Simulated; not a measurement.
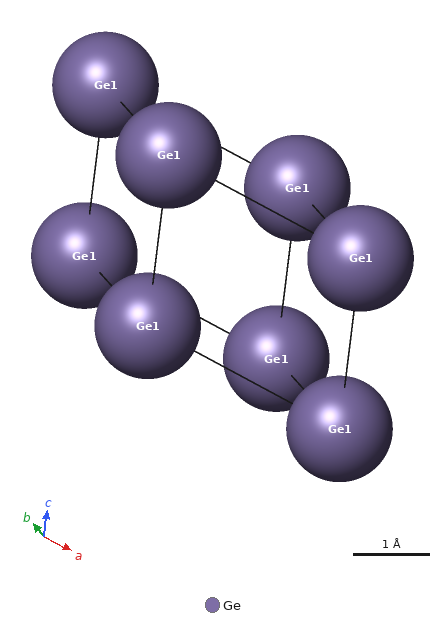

**Figure 1.** The input geometry (spheres-only view of the cell of the calculation, seen slightly off an axis; atoms are numbered from 1 in the order of the input). An atom can appear more than once, as a periodic image.

# Ge: geometry relaxation

The run: geometry relaxation of Ge (Im-3m, 1 atom in the cell). Method and program: DFT, LDA, PAW with the program's default frozen-core files, scalar-relativistic, no spin polarisation.

The structure was built on a prototype by a generator; it need not be a known phase. It belongs to a series of runs on one base structure; here: cell relaxed at zero pressure. Figures and captions count atoms from 1; the log counts them from 0 in places.

Log
```
Engine: dft, x86_64-unknown-linux-gnu
Pseudopotentials: kind: paw
Pseudopotential: Ge, paw, valence charge 14, recommended cutoff 420 eV (normal), Ge.paw
Functional definition: SPW92
  exchange = slater_x
  correlation = pw_c
Crystal: 1 atoms, lattice volume = 19.000 Å³
Basis set: ecut = 420 eV, 369 PW (Γ)
Bands: 11, of which v1, the nominal top of the filled ones, is band 7 counted from 1 (6 counted from 0)
Symmetry: 48 space group operations
Space group: Im-3m (ITA 229), of the structure as read, at distance tolerance 2.7e-5 Å
k-points: 165 of 4913
Non-local potential: Ge, projectors of the file, l = 0: 2, l = 1: 2, l = 2: 3, l = 3: 1
PAW form: soft (Blöchl's): semilocal exchange-correlation on the pseudo side does not see the compensation charge
PAW frozen core: Ge, regenerated for the run's functional, and the local potential with it (the file was generated under x = pbe(κ = 0.804, μ = 0.2195149727645171), c = pbe(β = 0.06672455060314922))
PAW one-centre angular grid: Ge, 590 points (default); XC on 64 Gauss nodes
Initial density: superposition of atomic densities (neutral atoms: chi_scale 0, normalization atom), corrected by the library's trained network
Initial wavefunctions: pseudopotential atomic-orbital guess
Functional: x = slater, c = lda
SCF iter   1: F=—  HF=-4215.398973 eV  |F-HF|=—  |Δ(HF+E_count)|=         —  Δρ=4.52e-3  dr2=2.01e-3  ethr=1.77e-3  ⟨swp⟩=5.2  Hψ=10154  notcnv=0
preconditioner: auto → none  [metal: Δε(μ)=0.041 eV  Ē_g=27.102 eV  σ=0.080 eV  W_gap=0.13  n_scr=0 (ndim 8)  ℏωp=31.9 eV  f_vac=0.000  D(μ)=0.45/eV (n_scr^D=0)]
SCF iter   2: F=—  HF=-4215.397802 eV  |F-HF|=—  |Δ(HF+E_count)|=   1.17e-3  Δρ=1.82e-3  dr2=3.58e-4  ethr=1.43e-5  ⟨swp⟩=2.0  Hψ=4094  notcnv=0
SCF iter   3: F=—  HF=-4215.397658 eV  |F-HF|=—  |Δ(HF+E_count)|=   1.44e-4  Δρ=2.24e-4  dr2=3.26e-6  ethr=2.56e-6  ⟨swp⟩=2.1  Hψ=2076  notcnv=0
SCF iter   4: F=—  HF=-4215.397657 eV  |F-HF|=—  |Δ(HF+E_count)|=   8.36e-7  Δρ=2.14e-5  dr2=3.35e-8  ethr=2.33e-8  ⟨swp⟩=2.0  Hψ=2701  notcnv=0
iter 5 did not close the SCF: its close was put off for the readings that it lacked (scf_convergence_deferred on its scf_iter line)
SCF iter   5: F=-4215.397657 eV  HF=-4215.397657 eV  |F-HF|=1.64e-8  |Δ(HF+E_count)|=   3.75e-8  Δρ=9.12e-6  dr2=1.03e-8  ethr=2.39e-10  ⟨swp⟩=2.0  Hψ=2968  notcnv=0
SCF iter   6: F=-4215.397657 eV  HF=-4215.397657 eV  |F-HF|=1.92e-10  |Δ(HF+E_count)|=   7.26e-9  Δρ=1.10e-6  dr2=1.33e-10  ethr=7.37e-11  ⟨swp⟩=4.0  Hψ=8111  notcnv=0
SCF 1 converged in 6 iterations: F = -4215.397657 eV  dr2 = 1.33e-10
  greatest PAW one-centre occupation: 0.998 electrons in one spin orbital (limit 2), on the Ge atom at site 0 (counted from 0), in its partial waves of l = 2
relax step   1: F+E_penalty+E_count = -4215.39765684 eV  Δ(F+E_penalty+E_count) = +0.000e0 eV  max|allowed force component| = 0.000e0 eV/Å  Δτ_max = 0.0000 Å  P = -4.485 GPa  Ω = 19.000 Å³  (6 SCF iters, dr2 threshold 1.00e-7 eV, accepted)
Crystal: 1 atoms, lattice volume = 17.357 Å³
Basis set: ecut = 420 eV, 321 PW (Γ)
Initial density: handed on by an earlier stage of this run
Initial wavefunctions: those handed on with the density
iter 1 solved again at ethr=1.97e-6 eV; its pass at ethr=3.10e-3 eV (dr2=2.76e-4 eV) is discarded
SCF iter   1: F=—  HF=-4215.413299 eV  |F-HF|=—  |Δ(HF+E_count)|=         —  Δρ=1.76e-3  dr2=2.83e-4  ethr=1.97e-6  ⟨swp⟩=1.9  Hψ=14696  notcnv=0
preconditioner: auto → none  [insulator: Δε(μ)=0.194 eV  Ē_g=27.639 eV  σ=0.080 eV  W_gap=0.54  n_scr=0 (ndim 8)  ℏωp=33.3 eV  f_vac=0.000  D(μ)=0.27/eV (n_scr^D=0)  ε∞_Penn≈2.5]
SCF iter   2: F=—  HF=-4215.413354 eV  |F-HF|=—  |Δ(HF+E_count)|=   5.46e-5  Δρ=9.00e-4  dr2=5.40e-5  ethr=1.97e-6  ⟨swp⟩=2.0  Hψ=2777  notcnv=0
SCF iter   3: F=—  HF=-4215.413397 eV  |F-HF|=—  |Δ(HF+E_count)|=   4.33e-5  Δρ=1.28e-4  dr2=1.79e-6  ethr=3.86e-7  ⟨swp⟩=2.0  Hψ=2640  notcnv=0
SCF iter   4: F=—  HF=-4215.413396 eV  |F-HF|=—  |Δ(HF+E_count)|=   1.23e-6  Δρ=3.70e-5  dr2=1.65e-7  ethr=1.28e-8  ⟨swp⟩=2.0  Hψ=2970  notcnv=0
SCF iter   5: F=-4215.413396 eV  HF=-4215.413396 eV  |F-HF|=1.47e-10  |Δ(HF+E_count)|=   7.90e-8  Δρ=2.34e-6  dr2=3.65e-10  ethr=7.14e-10  ⟨swp⟩=6.3  Hψ=7571  notcnv=0
SCF 2 converged in 5 iterations: F = -4215.413396 eV  dr2 = 3.65e-10
relax step   2: F+E_penalty+E_count = -4215.41339556 eV  Δ(F+E_penalty+E_count) = -1.574e-2 eV  max|allowed force component| = 0.000e0 eV/Å  Δτ_max = 0.0000 Å  P = +2.074 GPa  Ω = 17.357 Å³  energy of the carried Pulay correction = +3.455e-4 eV  (5 SCF iters, dr2 threshold 1.00e-7 eV, accepted)
Crystal: 1 atoms, lattice volume = 17.845 Å³
iter 1 solved again at ethr=1.69e-7 eV; its pass at ethr=3.10e-3 eV (dr2=2.37e-5 eV) is discarded
SCF iter   1: F=—  HF=-4215.415944 eV  |F-HF|=—  |Δ(HF+E_count)|=         —  Δρ=5.58e-4  dr2=3.05e-5  ethr=1.69e-7  ⟨swp⟩=2.0  Hψ=14464  notcnv=0
preconditioner: auto → none  [metal: Δε(μ)=0.117 eV  Ē_g=27.508 eV  σ=0.080 eV  W_gap=0.35  n_scr=0 (ndim 8)  ℏωp=32.9 eV  f_vac=0.000  D(μ)=0.32/eV (n_scr^D=0)]
SCF iter   2: F=—  HF=-4215.415949 eV  |F-HF|=—  |Δ(HF+E_count)|=   5.10e-6  Δρ=2.82e-4  dr2=5.81e-6  ethr=1.69e-7  ⟨swp⟩=2.2  Hψ=2843  notcnv=0
SCF iter   3: F=—  HF=-4215.415954 eV  |F-HF|=—  |Δ(HF+E_count)|=   4.39e-6  Δρ=3.90e-5  dr2=1.77e-7  ethr=4.15e-8  ⟨swp⟩=2.0  Hψ=2640  notcnv=0
SCF iter   4: F=-4215.415954 eV  HF=-4215.415954 eV  |F-HF|=8.40e-9  |Δ(HF+E_count)|=   1.42e-7  Δρ=1.19e-5  dr2=1.67e-8  ethr=7.14e-10  ⟨swp⟩=6.9  Hψ=8536  notcnv=0
SCF 3 converged in 4 iterations: F = -4215.415954 eV  dr2 = 1.67e-8
relax step   3: F+E_penalty+E_count = -4215.41595363 eV  Δ(F+E_penalty+E_count) = -2.558e-3 eV  max|allowed force component| = 0.000e0 eV/Å  Δτ_max = 0.0000 Å  P = -0.260 GPa  Ω = 17.845 Å³  energy of the carried Pulay correction = +2.397e-4 eV  (4 SCF iters, dr2 threshold 1.00e-7 eV, accepted)
Crystal: 1 atoms, lattice volume = 17.789 Å³
iter 1 solved again at ethr=2.81e-9 eV; its pass at ethr=3.10e-3 eV (dr2=3.93e-7 eV) is discarded
SCF iter   1: F=—  HF=-4215.416013 eV  |F-HF|=—  |Δ(HF+E_count)|=         —  Δρ=6.50e-5  dr2=4.72e-7  ethr=2.81e-9  ⟨swp⟩=2.1  Hψ=13407  notcnv=0
preconditioner: auto → none  [metal: Δε(μ)=0.132 eV  Ē_g=27.515 eV  σ=0.080 eV  W_gap=0.39  n_scr=0 (ndim 8)  ℏωp=32.9 eV  f_vac=0.000  D(μ)=0.31/eV (n_scr^D=0)]
SCF iter   2: F=-4215.416013 eV  HF=-4215.416013 eV  |F-HF|=2.07e-8  |Δ(HF+E_count)|=   2.59e-8  Δρ=3.09e-5  dr2=7.73e-8  ethr=7.14e-10  ⟨swp⟩=5.0  Hψ=9375  notcnv=0
SCF 4 converged in 2 iterations: F = -4215.416013 eV  dr2 = 7.73e-8
relax step   4: F+E_penalty+E_count = -4215.41601311 eV  Δ(F+E_penalty+E_count) = -5.948e-5 eV  max|allowed force component| = 0.000e0 eV/Å  Δτ_max = 0.0000 Å  P = -0.012 GPa  Ω = 17.789 Å³  energy of the carried Pulay correction = +2.516e-4 eV  (2 SCF iters, dr2 threshold 1.00e-7 eV, accepted)
Initial wavefunctions: pseudopotential atomic-orbital guess (no wavefunctions were taken with the density)
iter 1 solved again at ethr=1.75e-8 eV; its pass at ethr=3.10e-3 eV (dr2=2.45e-6 eV) is discarded
SCF iter   1: F=—  HF=-4215.415735 eV  |F-HF|=—  |Δ(HF+E_count)|=         —  Δρ=5.63e-5  dr2=2.04e-7  ethr=1.75e-8  ⟨swp⟩=3.0  Hψ=14581  notcnv=0
preconditioner: auto → none  [metal: Δε(μ)=0.132 eV  Ē_g=27.516 eV  σ=0.080 eV  W_gap=0.39  n_scr=0 (ndim 8)  ℏωp=32.9 eV  f_vac=0.000  D(μ)=0.31/eV (n_scr^D=0)]
SCF iter   2: F=—  HF=-4215.415735 eV  |F-HF|=—  |Δ(HF+E_count)|=   1.67e-7  Δρ=4.36e-5  dr2=1.77e-7  ethr=1.46e-9  ⟨swp⟩=2.0  Hψ=2728  notcnv=0
SCF iter   3: F=—  HF=-4215.415735 eV  |F-HF|=—  |Δ(HF+E_count)|=   5.16e-8  Δρ=9.49e-6  dr2=5.30e-9  ethr=1.26e-9  ⟨swp⟩=2.4  Hψ=2774  notcnv=0
SCF iter   4: F=—  HF=-4215.415735 eV  |F-HF|=—  |Δ(HF+E_count)|=   6.52e-9  Δρ=1.52e-6  dr2=2.02e-10  ethr=3.78e-11  ⟨swp⟩=2.0  Hψ=2640  notcnv=0
SCF iter   5: F=-4215.415735 eV  HF=-4215.415735 eV  |F-HF|=1.82e-12  |Δ(HF+E_count)|=  5.46e-12  Δρ=5.46e-8  dr2=1.04e-13  ethr=1.00e-12  ⟨swp⟩=4.0  Hψ=6923  notcnv=0
SCF 5 converged in 5 iterations: F = -4215.415735 eV  dr2 = 1.04e-13
relax step   5: F+E_penalty+E_count = -4215.41573489 eV  Δ(F+E_penalty+E_count) = +2.782e-4 eV  max|allowed force component| = 0.000e0 eV/Å  Δτ_max = 0.0000 Å  P = -0.004 GPa  Ω = 17.789 Å³  stress off target by 3.91e-3 GPa  SCF on the basis re-selected at this cell (its energy is not comparable with the rows above)  (5 SCF iters)
```

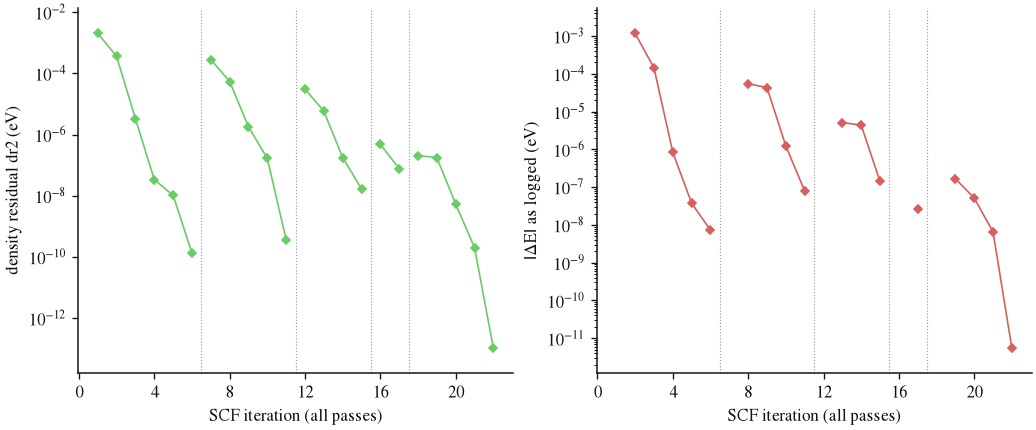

**Figure 2.** Convergence of the self-consistent field: density residual dr2 and size of the energy change against the SCF iteration. The dotted lines part the SCF passes of the relaxation: geometry steps, rejected trials and re-solves on a re-selected basis. The 5 passes take 2 to 6 iterations each, 22 in all.

```
basis re-selected at this cell: Δ(F+E_penalty+E_count) = +2.782e-4 eV, ΔP = +0.008 GPa vs the last step (what re-selecting the basis moved, of the pressure what is left beyond the Pulay correction that the steps carried, after the strain that the cell walked since its last selection, with what the two solves' SCF thresholds leave and, on support functions, any second-order correction that the steps lacked; it is no measure of the basis error at this ecutwfc). This SCF's stress stands 3.91e-3 GPa from its target on what of the cell is left free (relax.cell.stress_tol is 5.00e-2 GPa) and its largest allowed force component is 0.00e0 eV/Å (relax.f_tol is 5.00e-3 eV/Å): within both
SCF converged after 5 iterations
Free energy (F): -4215.415735 eV
Harris-Foulkes:  -4215.415735 eV  (|F-HF|=1.82e-12)
Internal energy: -4215.408389 eV  (E = F + TS)
E sigma→0 (E₀):  -4215.412062 eV
Entropy (-TS):   -0.007346 eV (-7.346 meV/atom)
Fermi energy:    11.673328 eV
--- Per-component energies (eV) ---
  E_band       = -106.614366
  E_kinetic    = 111.636516
  E_local      = -2084.132272  (includes V_loc(G=0)·N_el)
  E_nonlocal   = 418.243569
  E_hartree    = 911.843827
  E_xc         = -75.807128
  E_vxc        = -65.793628  (∫ρ·V_xc dr)
  E_paw        = -1937.662812  (= ΣΔE_a)
  E_vpaw       = -310.256500  (= ΣTr[D̂ρ^β])
  E_aug_tail   = 0.000295  (compensation charges beyond the density's cutoff)
  E_ewald      = -1561.438711
  E_core_change = 1.908326  (= ΣΔE_core)
  E_smearing   = -0.007346  (= −TS)
  E_closure    = -0.000000  (closes the sum)
  Σ components = -4215.415735   (vs F -4215.415735, Δ=0.00e0)
--- Forces (eV/Å), atoms counted from 1 ---
  atom   1  Ge    -0.00000000     0.00000000     0.00000000
  max |Σ_I F_I| component: 1.40e-31 eV/Å
--- Stress (GPa, compression-positive) ---
       -0.003913       0.000000       0.000000
        0.000000      -0.003913       0.000000
       -0.000000       0.000000      -0.003913
  P = ⅓ Tr σ = -0.0039 GPa (-0.039 kbar)
--- Band table (eV; the first three rows and the last of 165) ---
  k-point 0: bands = ["-13.1770", "-13.1770", "-13.1770", "-13.0747", "-13.0747", "-1.9978", "21.2978", "21.2978", "21.2978", "27.0150", "27.0150"]
  k-point 1: bands = ["-13.1782", "-13.1753", "-13.1715", "-13.0760", "-13.0748", "-1.9023", "20.5240", "20.9159", "21.1970", "26.3094", "26.4152"]
  k-point 2: bands = ["-13.1817", "-13.1711", "-13.1559", "-13.0796", "-13.0751", "-1.6155", "18.6873", "20.0608", "20.9069", "25.1895", "25.2158"]
  k-point 164: bands = ["-13.1995", "-13.1983", "-13.0298", "-13.0298", "-13.0293", "8.8995", "11.1932", "11.1932", "11.2565", "16.1525", "16.5090"]
--- Relaxed structure (4 steps of the walk, 4 accepted, 1 SCFs on fresh bases) ---
  F+E_penalty+E_count = -4215.41573489 eV   max|allowed force component| = 0.000e0 eV/Å   (the final SCF, on the basis selected at the relaxed cell)
  cell:  # Å, volume = 17.7893 Å³
    - [-1.6444961209134314, 1.6444961209134314, 1.6444961209134314]
    - [1.6444961209134314, -1.6444961209134314, 1.6444961209134314]
    - [1.6444961209134314, 1.6444961209134314, -1.6444961209134314]
  atoms:
    - { symbol: Ge, position: [0.0, 0.0, 0.0] }
```

File rho_z.tsv
```
# z_ang	rho[e/angstrom^3]
# format = dft-planar-average/11
# lattice	-1.644496121	1.644496121	1.644496121
# lattice	1.644496121	-1.644496121	1.644496121
# lattice	1.644496121	1.644496121	-1.644496121
# sites	1
# site	32	0.000000000	0.000000000	0.000000000
0.000000	2.461383e0
0.142418	2.171237e0
0.284835	1.531739e0
0.427253	9.426403e-1
0.569670	5.771750e-1
0.712088	3.896753e-1
0.854505	2.939197e-1
0.996923	2.396456e-1
1.139340	2.084617e-1
1.281758	1.917546e-1
1.424175	1.859324e-1
1.566593	1.917546e-1
1.709011	2.084617e-1
1.851428	2.396456e-1
1.993846	2.939197e-1
2.136263	3.896753e-1
2.278681	5.771750e-1
2.421098	9.426403e-1
2.563516	1.531739e0
2.705933	2.171237e0
```

Trajectory as extended XYZ (Å, eV, eV/Å), 5 frames, from step=1 to step=5
```
1
Lattice="-1.6810 1.6810 1.6810 1.6810 -1.6810 1.6810 1.6810 1.6810 -1.6810" Properties=species:S:1:pos:R:3:forces:R:3 step=1 energy=-4215.39766 pressure_GPa=-4.48
Ge    0.0000    0.0000    0.0000    0.0000   0.0000   0.0000
1
Lattice="-1.6311 1.6311 1.6311 1.6311 -1.6311 1.6311 1.6311 1.6311 -1.6311" Properties=species:S:1:pos:R:3:forces:R:3 step=2 energy=-4215.41340 pressure_GPa=2.07
Ge    0.0000    0.0000    0.0000    0.0000   0.0000   0.0000
1
Lattice="-1.6462 1.6462 1.6462 1.6462 -1.6462 1.6462 1.6462 1.6462 -1.6462" Properties=species:S:1:pos:R:3:forces:R:3 step=3 energy=-4215.41595 pressure_GPa=-0.26
Ge    0.0000    0.0000    0.0000    0.0000   0.0000   0.0000
1
Lattice="-1.6445 1.6445 1.6445 1.6445 -1.6445 1.6445 1.6445 1.6445 -1.6445" Properties=species:S:1:pos:R:3:forces:R:3 step=4 energy=-4215.41601 pressure_GPa=-0.01
Ge    0.0000    0.0000    0.0000    0.0000   0.0000   0.0000
1
Lattice="-1.6445 1.6445 1.6445 1.6445 -1.6445 1.6445 1.6445 1.6445 -1.6445" Properties=species:S:1:pos:R:3:forces:R:3 step=5 energy=-4215.41573 pressure_GPa=-0.00
Ge    0.0000    0.0000    0.0000    0.0000   0.0000   0.0000
```

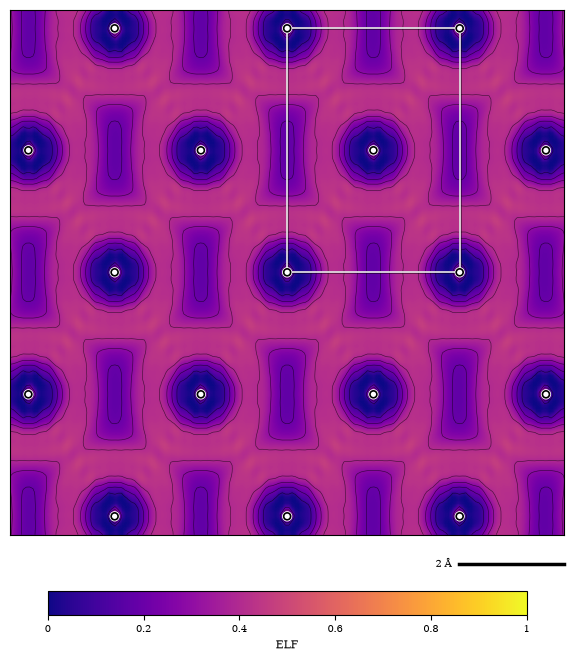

**Figure 3.** Electron localisation function on the (101) plane of the conventional cell. Circles mark the nuclei in the plane (Ge). Ge–Ge (2.85 Å): the ELF is about 0.40 at the midpoint (nearly free electrons, as in a simple metal). The fields are those of the smooth PAW valence density.

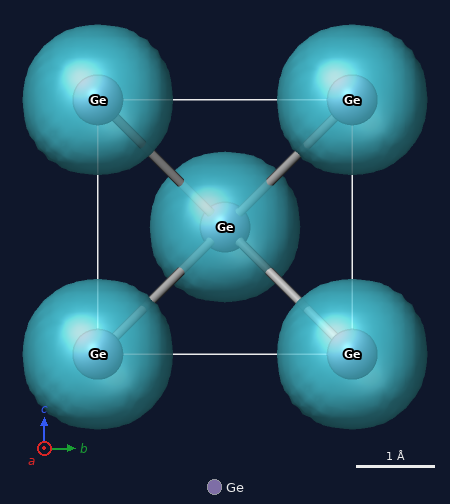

**Figure 4.** Isosurface of the valence electron density at 0.4 e/Å³ (cyan), seen along the a axis. Sticks mark near contacts. The outline is the cell set on symmetry axes. At this value the density breaks into separate islands; it holds about 80 % of the electrons treated as valence (semicore included). It is pinched off along the Ge–Ge (2.85 Å) contacts. On the grid the lowest density along these lines, outside the cores, is 0.24 e/Å³ (Ge–Ge, 2.85 Å).

This output came from the following input.

The input
```yaml
crystal:
  lattice:
    - [-1.6809877034, 1.6809877034, 1.6809877034]
    - [1.6809877034, -1.6809877034, 1.6809877034]
    - [1.6809877034, 1.6809877034, -1.6809877034]
  atoms:
    - { symbol: Ge, position: [0.0, 0.0, 0.0] }
kpoints:
  mp_grid: { grid: [17, 17, 17] }
scf:
  occupations: { method: fermi_dirac, width: 0.08 }
hamiltonian:
  xc: lda
  pseudopotentials: { kind: paw }
output:
  forces: true
  stress: true
  write_density: true
  write_potential: true
  elf: true
  volumetric_format: npy
relax:
  f_tol: 0.005
  max_steps: 40
  cell: {}
```

Run as:
```bash
dft run input.yaml --threads 1 --pin off --max-ram 3584MiB --backend cpu --events-out ev --progress --plain --runs-dir out
```

Summary

| quantity | value |
| --- | --- |
| outcome | converged |
| space group (tolerance 0.01 Å) | Im-3m (229) |
| electrons treated | 14 |
| free energy | −4215.4157 eV |
| Fermi energy | 11.673 eV |
| pressure | 0.00 GPa |
| final volume | 17.79 Å³ |
| largest force (length of the vector) at the end | under 0.001 eV/Å |
| final cell | a = 2.848 Å, b = 2.848 Å, c = 2.848 Å, α = 109.47°, β = 109.47°, γ = 109.47° |
| hardware | 1 thread of AMD EPYC (Zen 3), 192 GiB of memory available, shared host |
| wall time | 7.4 s |
| peak memory | 0.38 GiB |
